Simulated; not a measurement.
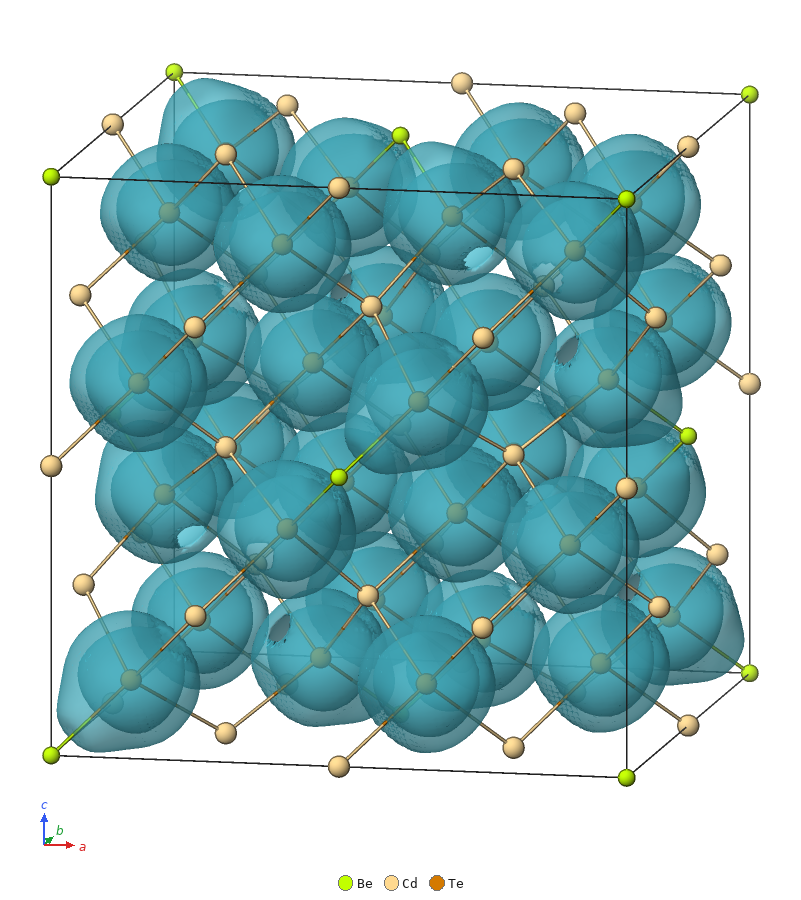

Figure. BeCd₇Te₈. Isosurface of the ELF at 0.6 (cyan), seen slightly off an axis. Only the valence region is drawn (cores and ρ < 0.01 e/Å³ removed). Sticks mark near contacts.

Space group F-43m; a generated structure, not necessarily the stable one.

All numbers below come from an electronic-structure code, DFT PBEsol, scalar-relativistic, plane waves, PAW.

> Where are the electrons localised?

At this value the surface marks out 32 regions wrapped around Te (the valence shell of each), counted in one cell of 64 atoms. Regions shared between cells count once. Profiles from the grid: Be–Te (2.52 Å): the ELF peaks at about 0.90 between the atoms; localised, covalent bonding. Cd–Te (2.77 Å): the ELF is about 0.50 at the midpoint and 0.20 at its lowest between the atoms.

> Does the calculation give a band gap?

It is gapped, with a Kohn–Sham gap of 0.87 eV at the computed k-points, an upper bound to the gap of this method.

Cost: the PBEsol cell relaxation behind this (16 atoms in its input) took 1.9 min (wall time) on 4 threads of Arm Neoverse V1, with a peak memory of 2 GiB. The host was shared with other jobs. The program was a development build.
